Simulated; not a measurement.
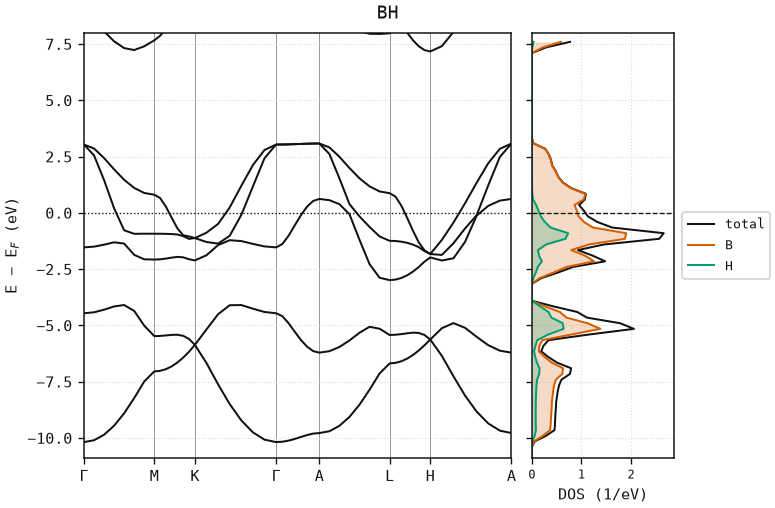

Band structure and density of states of BH, space group P-3m1 (No. 164), 4 atoms in the cell, a structure borrowed from another compound. DFT with r2SCAN, PAW plane waves, no spin polarisation, 12×12×8 k mesh, 500 eV cutoff. Energies are counted from the Fermi level. The path runs straight from each named point to the next. The partial curves are projected on Löwdin-orthogonalised atomic shells.

A metal: 3 bands cross the Fermi level along this path. Bands cross the Fermi level on every line of the path. At A the nearest levels lie 6.21 eV below and 0.62 eV above the Fermi level. The density of states at the Fermi level is about 1.1 per eV and cell (mean within 0.25 eV), or 0.27 per atom.

The structure was built from a prototype or by substitution, so it need not be a known phase. The atoms aren't at rest in this cell (largest force 1.1 eV/Å), so the relaxed material can differ. The cell is at −9 GPa in this functional.

The run behind this (4 atoms in its input) took 45 s on one thread (processor not recorded). The program was a development build.
